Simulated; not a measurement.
# ScCl (F-43m) in the unnamed code: convergence with k mesh

Aim: find how far k mesh must go before the results for ScCl settle, at HSE06. This setting moves, with any that are tied to it; all else stays.

All numbers are computed with the unnamed code; they aren't measurements. Logs are shortened: lines on timing, memory, paths and dates and some standing lists are left out, and cuts for length are marked.

**1. The crystal as given**

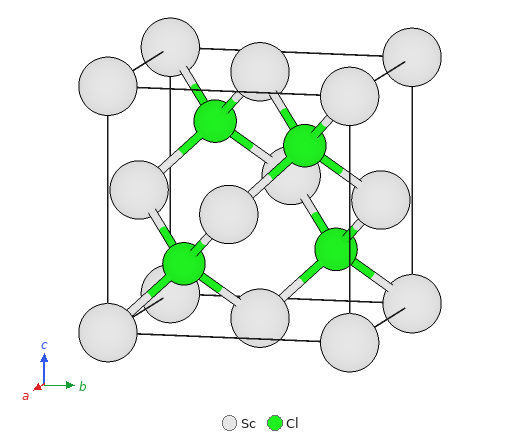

The structure, seen slightly off an axis (scandium white, chlorine green).

The cell was built by a generator and needn't be a form met in nature.

**2. With k mesh 3 × 3 × 3**

Contents of input.yaml:

```yaml
crystal:
  lattice:
    - [0.0, 2.78714762, 2.78714762]
    - [2.78714762, 0.0, 2.78714762]
    - [2.78714762, 2.78714762, 0.0]
  atoms:
    - { symbol: Sc, position: [0.0, 0.0, 0.0] }
    - { symbol: Cl, position: [0.25, 0.25, 0.25] }
hamiltonian:
  xc: hse06
  pseudopotentials: { kind: paw }
kpoints:
  mp_grid: { grid: [3, 3, 3] }
scf:
  occupations: { method: fermi_dirac, width: 0.1 }
output:
  forces: true
  stress: true
  eigenvalues: true
```

Potentials or basis: unnamed-code PAW.

The run is started by

```sh
dft run input.yaml --threads 2 --pin off --max-ram 5632MiB --backend cpu --events-out ev --progress --plain --runs-dir out
```

Wall time 3.6 s (2 threads of Arm Neoverse V2, shared host); peak memory 0.41 GiB.

What came out:

* Free energy: -3217.5403 eV
* Pressure: 9.6 GPa

**3. With k mesh 4 × 4 × 4**

input.yaml, as its differences from that of step 2:

```diff
@@ -12,3 +12,3 @@
 kpoints:
-  mp_grid: { grid: [3, 3, 3] }
+  mp_grid: { grid: [4, 4, 4] }
 scf:
```

Potentials or basis: unnamed-code PAW.

The run is started by

```sh
dft run input.yaml --threads 2 --pin off --max-ram 5632MiB --backend cpu --events-out ev --progress --plain --runs-dir out
```

Wall time 6.9 s (2 threads of Arm Neoverse V2, shared host); peak memory 0.61 GiB.

What came out:

| Property | Result |
| --- | --- |
| Free energy | -3217.5386 eV |
| Pressure | 8.7 GPa |
| Band gap on the k mesh | none (metal or under the smearing width) |

**4. With k mesh 5 × 5 × 5**

input.yaml, as its differences from that of step 3:

```diff
@@ -12,3 +12,3 @@
 kpoints:
-  mp_grid: { grid: [4, 4, 4] }
+  mp_grid: { grid: [5, 5, 5] }
 scf:
```

The run is started by

```sh
dft run input.yaml --threads 2 --pin off --max-ram 5632MiB --backend cpu --events-out ev --progress --plain --runs-dir out
```

Wall time 11 s (2 threads of Arm Neoverse V2, shared host); peak memory 0.83 GiB.

What came out:

- Free energy: -3217.5346 eV
- Pressure: 8.6 GPa
- Band gap on the k mesh: none (metal or under the smearing width)

**5. With k mesh 6 × 6 × 6**

input.yaml, as its differences from that of step 4:

```diff
@@ -12,3 +12,3 @@
 kpoints:
-  mp_grid: { grid: [5, 5, 5] }
+  mp_grid: { grid: [6, 6, 6] }
 scf:
```

The run is started by

```sh
dft run input.yaml --threads 2 --pin off --max-ram 5632MiB --backend cpu --events-out ev --progress --plain --runs-dir out
```

Wall time 17 s (2 threads of Arm Neoverse V2, shared host); peak memory 1.2 GiB.

What came out:

| Item | Value |
| --- | --- |
| Free energy | -3217.5286 eV |
| Pressure | 8.6 GPa |
| Band gap on the k mesh | none (metal or under the smearing width) |

**6. With k mesh 7 × 7 × 7**

input.yaml, as its differences from that of step 5:

```diff
@@ -12,3 +12,3 @@
 kpoints:
-  mp_grid: { grid: [6, 6, 6] }
+  mp_grid: { grid: [7, 7, 7] }
 scf:
```

Potentials or basis: unnamed-code PAW.

The run is started by

```sh
dft run input.yaml --threads 2 --pin off --max-ram 5632MiB --backend cpu --events-out ev --progress --plain --runs-dir out
```

Wall time 28 s (2 threads of Arm Neoverse V2, shared host); peak memory 1.7 GiB.

The run converged. Its results:

| Property | Result |
| --- | --- |
| Free energy | -3217.5186 eV |
| Pressure | 8.7 GPa |
| Band gap on the k mesh | none (metal or under the smearing width) |

**7. With k mesh 9 × 9 × 9**

input.yaml, as its differences from that of step 6:

```diff
@@ -12,3 +12,3 @@
 kpoints:
-  mp_grid: { grid: [7, 7, 7] }
+  mp_grid: { grid: [9, 9, 9] }
 scf:
```

The run is started by

```sh
dft run input.yaml --threads 2 --pin off --max-ram 5632MiB --backend cpu --events-out ev --progress --plain --runs-dir out
```

Run time: 60 s. Hardware: 2 threads of Arm Neoverse V2, shared host; peak memory 3.4 GiB.

The run converged. Its results:

```yaml
Free_energy: -3217.5168 eV
Pressure: 8.7 GPa
Band_gap_on_the_k_mesh: none (metal or under the smearing width)
```

**8. With k mesh 11 × 11 × 11**

input.yaml, as its differences from that of step 7:

```diff
@@ -12,3 +12,3 @@
 kpoints:
-  mp_grid: { grid: [9, 9, 9] }
+  mp_grid: { grid: [11, 11, 11] }
 scf:
```

Potentials or basis: unnamed-code PAW.

The run is started by

```sh
dft run input.yaml --threads 2 --pin off --max-ram 5632MiB --backend cpu --events-out ev --progress --plain --runs-dir out
```

Standard output:

```text
Warning: output.stress: scf.convergence.dr2_threshold = 1e-7 eV (the SCF's general default) is looser than the 2e-10 eV advised for a printed stress (1e-10 eV for each atom of the cell: 2). What an SCF threshold leaves in a stress goes as its square root, and in the free energy as the threshold itself, and one threshold admits the most on a small cell: of the crystals measured, under no hybrid functional and no lock of the moments, on runs that ended without the residual-converged pass, on stresses that held no estimate of that error, the worst erred by over 100 MPa in a component at 1e-7 eV an atom and by under 5 at 1e-10. Set scf.convergence.dr2_threshold to 2e-10 eV or tighter. The threshold is an SCF's pass mark: one that does not reach it within its budget of iterations ends unconverged, or closes short of it on a stop that the run arms, and scf.convergence.dr2_threshold's page says what that costs each kind of run
Warning: output.stress: scf.exx.energy_threshold = 1e-6 eV is looser than the 2e-8 eV advised for a stress under a hybrid functional (1e-8 eV for each atom of the cell: 2). Every SCF of the exchange loop can meet its threshold on dr2 while the loop round them stops early: no threshold on dr2 bounds what that leaves in the stress. Set scf.exx.energy_threshold to 2e-8 eV or tighter. The threshold is the loop's pass mark: a loop that does not reach it within its budget of cycles ends unconverged, and scf.exx.energy_threshold's page has the law
Warning: RAYON_NUM_THREADS=2 ignored (pool sized by the plan → 2); use --threads N
Engine: dft, aarch64-unknown-linux-gnu
Pseudopotentials: kind: paw
Pseudopotential: Sc, paw, valence charge 11, recommended cutoff 420 eV (normal), Sc.paw
Pseudopotential: Cl, paw, valence charge 7, recommended cutoff 420 eV (normal), Cl.paw
Functional definition: HSE06
  parameter a = 0.25
  parameter omega = 0.11/bohr
  exchange = pbe_x - a*pbe_x_sr(omega) + a*exact_x_sr(omega)
  correlation = pbe_c
Crystal: 2 atoms, lattice volume = 43.302 Å³
Basis set: ecut = 420 eV, 869 PW (Γ), exchange–correlation on 54×54×54 points (8 copies of the dense FFT grid, shifted against one another)
Bands: 13, of which v1, the nominal top of the filled ones, is band 9 counted from 1 (8 counted from 0)
Symmetry: 24 space group operations
Space group: F-43m (ITA 216), of the structure as read, at distance tolerance 3.5e-5 Å
k-points: 56 of 1331 (time reversal used)
Non-local potential: Sc, projectors of the file, l = 0: 3, l = 1: 2, l = 2: 3, l = 3: 1
Non-local potential: Cl, projectors of the file, l = 0: 2, l = 1: 2, l = 2: 2
PAW form: soft (Blöchl's): semilocal exchange-correlation on the pseudo side does not see the compensation charge
PAW frozen core: Sc, regenerated for the run's functional, and the local potential with it (the file was generated under x = pbe(κ = 0.804, μ = 0.2195149727645171), c = pbe(β = 0.06672455060314922))
PAW frozen core: Cl, regenerated for the run's functional, and the local potential with it (the file was generated under x = pbe(κ = 0.804, μ = 0.2195149727645171), c = pbe(β = 0.06672455060314922))
PAW one-centre angular grid: Sc, 590 points (default); XC on 64 Gauss nodes
PAW one-centre angular grid: Cl, 110 points (default); XC on 64 Gauss nodes
Initial density: superposition of atomic densities (neutral atoms: chi_scale 0, normalization atom), corrected by the library's trained network
Initial wavefunctions: pseudopotential atomic-orbital guess
Functional: x = pbe(κ = 0.804, μ = 0.2195149727645171), c = pbe(β = 0.06672455060314922), warm-up for x = pbe(κ = 0.804, μ = 0.2195149727645171) + 0.25 (exact − pbe) at short range (hse, ω = 0.20786987370883472 Å⁻¹), c = pbe(β = 0.06672455060314922); HSE06 as pw.x's `hse` composes it (authors' and Libxc's form: `xc: wpbeh`)
SCF iter   1: F=—  HF=-3216.836404 eV  |F-HF|=—  |Δ(HF+E_count)|=         —  Δρ=4.44e-3  dr2=7.63e-3  ethr=1.77e-3  ⟨swp⟩=5.7  Hψ=3035  notcnv=0
preconditioner: auto → Kerker (q_TF=auto, 2.357 Å⁻¹)  [metal: Δε(μ)=0.059 eV  Ē_g=7.369 eV  σ=0.100 eV  W_gap=0.15  n_scr=14 (ndim 8)  ℏωp=16.0 eV  f_vac=0.000  D(μ)=2.72/eV (n_scr^D=26)]
SCF iter   2: F=—  HF=-3216.837097 eV  |F-HF|=—  |Δ(HF+E_count)|=   6.93e-4  Δρ=2.65e-3  dr2=3.06e-3  ethr=4.24e-5  ⟨swp⟩=3.8  Hψ=1671  notcnv=0
SCF iter   3: F=—  HF=-3216.837787 eV  |F-HF|=—  |Δ(HF+E_count)|=   6.90e-4  Δρ=7.26e-4  dr2=4.61e-4  ethr=1.70e-5  ⟨swp⟩=2.9  Hψ=1413  notcnv=0
SCF iter   4: F=—  HF=-3216.837964 eV  |F-HF|=—  |Δ(HF+E_count)|=   1.77e-4  Δρ=3.41e-4  dr2=6.82e-5  ethr=2.56e-6  ⟨swp⟩=4.0  Hψ=1593  notcnv=0
iter 5 solved again at ethr=2.10e-8 eV; its pass at ethr=3.79e-7 eV (dr2=3.78e-6 eV) is discarded
SCF iter   5: F=—  HF=-3216.837996 eV  |F-HF|=—  |Δ(HF+E_count)|=   3.15e-5  Δρ=1.07e-4  dr2=3.90e-6  ethr=2.10e-8  ⟨swp⟩=3.2  Hψ=3224  notcnv=0
[... 15 lines left out ...]
SCF iter   3: F=—  HF=-3217.488171 eV  |F-HF|=—  |Δ(HF+E_count)|=   1.09e-2  Δρ=2.13e-3  dr2=1.14e-2  ethr=6.11e-5  ⟨swp⟩=4.5  Hψ=2060  notcnv=0
SCF iter   4: F=—  HF=-3217.514516 eV  |F-HF|=—  |Δ(HF+E_count)|=   2.63e-2  Δρ=2.82e-3  dr2=1.04e-2  ethr=3.59e-6  ⟨swp⟩=5.0  Hψ=2108  notcnv=0
SCF iter   5: F=—  HF=-3217.515940 eV  |F-HF|=—  |Δ(HF+E_count)|=   1.42e-3  Δρ=1.02e-3  dr2=1.14e-3  ethr=3.59e-6  ⟨swp⟩=5.2  Hψ=2372  notcnv=0
SCF iter   6: F=—  HF=-3217.516795 eV  |F-HF|=—  |Δ(HF+E_count)|=   8.55e-4  Δρ=6.60e-4  dr2=2.66e-4  ethr=1.06e-6  ⟨swp⟩=4.9  Hψ=2004  notcnv=0
SCF iter   7: F=-3217.516813 eV  HF=-3217.516814 eV  |F-HF|=1.05e-6  |Δ(HF+E_count)|=   1.94e-5  Δρ=1.05e-4  dr2=3.18e-5  ethr=3.82e-7  ⟨swp⟩=5.0  Hψ=2112  notcnv=0
SCF 2 stopped early in 7 iterations: F = -3217.516813 eV  dr2 = 3.18e-5
hybrid outer 1: dexx = +4.120e-2 eV, tail = 9.95e-5 eV
Exchange kernel: α = 0.2500, screened, ω = 0.2079 Å⁻¹, Wigner–Seitz truncation, v(0) = 1046.9322 eV·Å³, q-mesh 11×11×11, nearest image of the exchange supercell L = 43.36 Å, pair-density grid 15×15×15, without the augmentation charges, whose exchange is taken in its separable form by FFT convolution over the k-point mesh (sized by the pseudopotential files, 24×24×24 at the most), smooth part of the exact exchange by density-matrix convolution
Frozen-core exchange: fock
SCF iter   1: F=—  HF=-3217.516305 eV  |F-HF|=—  |Δ(HF+E_count)|=         —  Δρ=1.02e-4  dr2=4.57e-6  ethr=2.76e-6  ⟨swp⟩=4.1  Hψ=1687  notcnv=0
preconditioner: auto → Kerker (q_TF=auto, 2.357 Å⁻¹)  [metal: Δε(μ)=0.046 eV  Ē_g=8.767 eV  σ=0.100 eV  W_gap=0.11  n_scr=14 (ndim 8)  ℏωp=16.0 eV  f_vac=0.001  D(μ)=1.59/eV (n_scr^D=14)]
SCF iter   2: F=—  HF=-3217.516308 eV  |F-HF|=—  |Δ(HF+E_count)|=   3.35e-6  Δρ=8.74e-5  dr2=4.20e-6  ethr=1.98e-8  ⟨swp⟩=4.6  Hψ=1783  notcnv=0
SCF iter   3: F=—  HF=-3217.516307 eV  |F-HF|=—  |Δ(HF+E_count)|=   9.87e-7  Δρ=2.24e-5  dr2=2.70e-7  ethr=1.98e-8  ⟨swp⟩=4.1  Hψ=1668  notcnv=0
SCF iter   4: F=—  HF=-3217.516307 eV  |F-HF|=—  |Δ(HF+E_count)|=   3.86e-8  Δρ=7.05e-6  dr2=2.47e-8  ethr=1.44e-9  ⟨swp⟩=4.2  Hψ=1844  notcnv=0
SCF iter   5: F=-3217.516307 eV  HF=-3217.516307 eV  |F-HF|=1.53e-10  |Δ(HF+E_count)|=   4.97e-9  Δρ=1.90e-6  dr2=3.36e-9  ethr=1.35e-10  ⟨swp⟩=4.4  Hψ=1870  notcnv=0  defer=4
SCF 3 converged in 5 iterations: F = -3217.516307 eV  dr2 = 3.36e-9
  Residual-converged pass: ⟨swp⟩=3.0  Hψ=1445  notcnv=0  max |occ|·‖R‖ = 2.4e-6 eV (tolerance 2.4e-6 eV)  dr2=3.39e-9  dr2_onsite=5.90e-11  max |Δocc| = 1.0e-10
hybrid outer 2: dexx = +4.139e-6 eV, tail = 2.42e-8 eV, Δε = 8.89e-3 eV (about 2.00e-4 eV left of the loop's levels)
hybrid SCF converged: 2 outer / 12 inner (+8 warm-up), last move |dexx| = 4.14e-6 eV, tail = 2.42e-8 eV
Stability not checked: this state was not tested for a lower state beside it, because the functional holds exact exchange (a hybrid, or Hartree-Fock), whose exchange loop this test does not read (fock_operator; see scf.lower_state_search)
Free energy (F): -3217.516308 eV
Frozen-core exchange: fock
Harris-Foulkes:  -3217.516308 eV  (|F-HF|=1.53e-10)
Internal energy: -3217.461292 eV  (E = F + TS)
E sigma→0 (E₀):  -3217.488800 eV
Entropy (-TS):   -0.055016 eV (-27.508 meV/atom)
Fermi energy:    10.198822 eV
--- Per-component energies (eV) ---
  E_band       = -219.483600
  E_kinetic    = 428.558369
  E_local      = -1162.178675  (includes V_loc(G=0)·N_el)
  E_nonlocal   = 110.412949
  E_hartree    = 401.404094
  E_xc         = -171.576429
  E_vxc        = -202.519691  (∫ρ·V_xc dr)
  E_exx        = -48.948692  (= α·E_x^exact, valence–valence)
  E_paw        = -1608.631528  (= ΣΔE_a)
  E_vpaw       = -98.666837  (= ΣTr[D̂ρ^β])
  E_aug_tail   = 0.000098  (compensation charges beyond the density's cutoff)
  E_ewald      = -1166.227738
  E_core_change = -0.273739  (= ΣΔE_core)
  E_smearing   = -0.055016  (= −TS)
  E_closure    = -0.000000  (closes the sum)
  Σ components = -3217.516308   (vs F -3217.516308, Δ=4.55e-13)
--- Forces (eV/Å), atoms counted from 1 ---
  atom   1  Sc    -0.00000000    -0.00000000     0.00000000
  atom   2  Cl    -0.00000000    -0.00000000    -0.00000000
  max |Σ_I F_I| component: 1.52e-17 eV/Å
--- Stress (GPa, compression-positive) ---
        8.719862       0.000000      -0.000000
        0.000000       8.719862      -0.000000
       -0.000000      -0.000000       8.719862
  P = ⅓ Tr σ = 8.7199 GPa (87.199 kbar)
--- Band table (eV; the first three rows and the last of 56) ---
  k-point 0: bands = ["-44.9569", "-22.0758", "-22.0758", "-22.0758", "-11.6331", "1.3635", "1.3635", "1.3635", "8.6632", "11.0866", "11.0866", "13.4248", "13.4248"]
  k-point 1: bands = ["-44.9561", "-22.0888", "-22.0771", "-22.0771", "-11.5982", "1.2554", "1.3787", "1.3787", "8.9471", "11.0040", "11.0040", "13.2829", "13.4909"]
  k-point 2: bands = ["-44.9541", "-22.1232", "-22.0807", "-22.0807", "-11.5051", "1.0063", "1.4183", "1.4183", "9.6352", "10.8669", "10.8669", "12.9825", "13.5134"]
  k-point 55: bands = ["-44.9443", "-22.2174", "-22.1465", "-22.1172", "-11.0685", "0.8688", "1.0640", "1.6199", "8.3723", "10.2053", "11.8562", "12.4034", "13.1329"]
```

Run time: 2.2 min. Hardware: 2 threads of Arm Neoverse V2, shared host; peak memory 4.7 GiB.

Results:

```
Free energy            : -3217.5163 eV
Pressure               : 8.7 GPa
Band gap on the k mesh : none (metal or under the smearing width)
```

**9. With k mesh 14 × 14 × 14**

input.yaml, as its differences from that of step 8:

```diff
@@ -12,3 +12,3 @@
 kpoints:
-  mp_grid: { grid: [11, 11, 11] }
+  mp_grid: { grid: [14, 14, 14] }
 scf:
```

Potentials or basis: unnamed-code PAW.

The run is started by

```sh
dft run input.yaml --threads 2 --pin off --max-ram 5632MiB --backend cpu --events-out ev --progress --plain --runs-dir out
```

Wall time 11 min (2 threads of Arm Neoverse V2, shared host).

The run was cut off at its time limit.

**10. Summary**

```csv
k mesh,"energy less the tightest run, at zero smearing (meV/atom)",pressure (GPa),SCF cycles,CPU time (s),peak memory (GiB)
3 × 3 × 3,-9.31,9.59,17,6.2,0.41
4 × 4 × 4,-11.74,8.67,19,12,0.61
5 × 5 × 5,-7.80,8.55,19,20,0.83
6 × 6 × 6,-6.25,8.56,20,31,1.2
7 × 7 × 7,-0.97,8.66,20,49,1.7
9 × 9 × 9,-0.53,8.73,21,110,3.4
11 × 11 × 11,0.00,8.72,20,230,4.7
14 × 14 × 14,timed out after 650 s,-,-,-,-
```

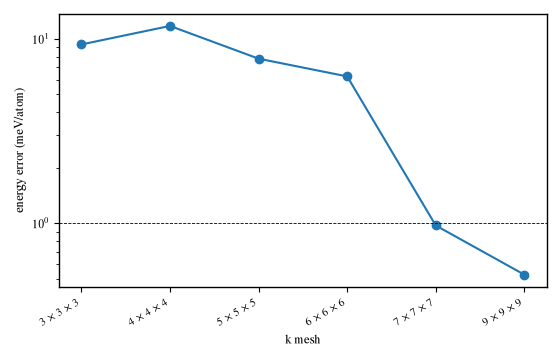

Size of the energy error against the tightest run, which is left out; errors under 0.01 meV/atom are drawn at 0.01, and the dashed line marks 1 meV/atom.

Against the tightest run, the energy stays within 1 meV/atom from 7 × 7 × 7 on; the pressure stays within 0.1 GPa from 7 × 7 × 7 on. Meshes of other sizes hit other points, so gaps and Fermi surfaces needn't settle smoothly. The tightest run that finished is the yardstick and may itself not be fully converged.

Caveats: the PAW data sets come from PBE, with cores solved anew for the run's functional, which leaves a small shift of forces and pressure; the thresholds are loose for stress.
